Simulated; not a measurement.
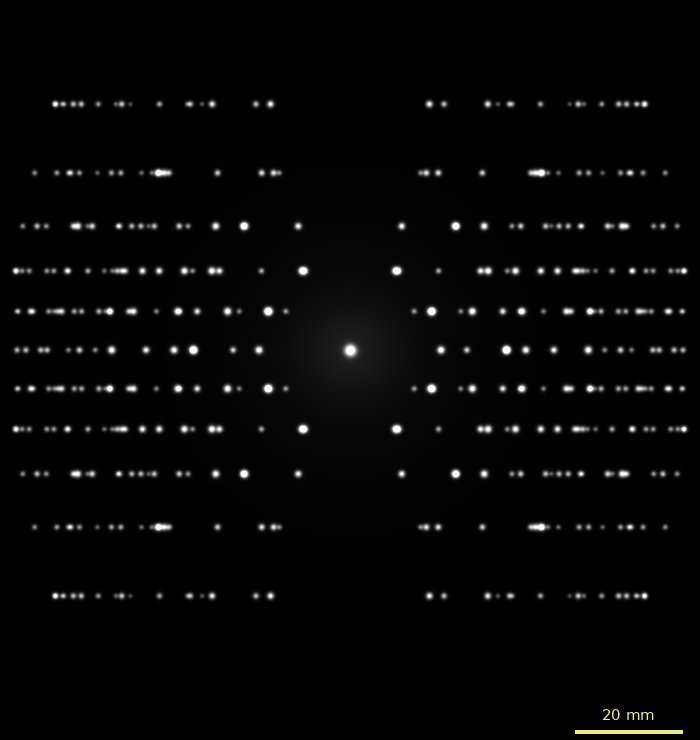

Simulated X-ray rotation photograph: Mo Kα radiation (λ = 0.7107 Å), cylindrical film of radius 57.3 mm unrolled, rotation axis vertical and normal to the beam, kinematic intensities without Lorentz or polarisation factors, the film spanning ±63° about the beam; spots down to d = 0.67 Å.

Question: Measure the layer lines and find the identity period along the axis.

Answer: The first layer line lies 7.3 mm from the equator, so tan ν = 0.127, sin ν = 0.126 and the period is λ/sin ν = 5.65 Å. Further lines follow at 14.9, 23.3, 33.3, 46.3 mm.

The crystal is Ag, space group P6/mmm (No. 191), a = 4.850 Å, c = 2.905 Å (hexagonal axes). Structure: the end point of a relaxation with DFT, BLYP, plane waves (420 eV) with PAW, scalar-relativistic; the starting structure was generated, so it need not be a known form of this composition.

Question: About which axis was it rotated?

Answer: About [101] (or an equivalent direction), whose length in the conventional cell is 5.654 Å.

The BLYP relaxation behind this (3 atoms in its input) needed 12 s of wall time on 2 threads of Arm Neoverse V2. The host was shared, so the time is rough. The program was a development build.
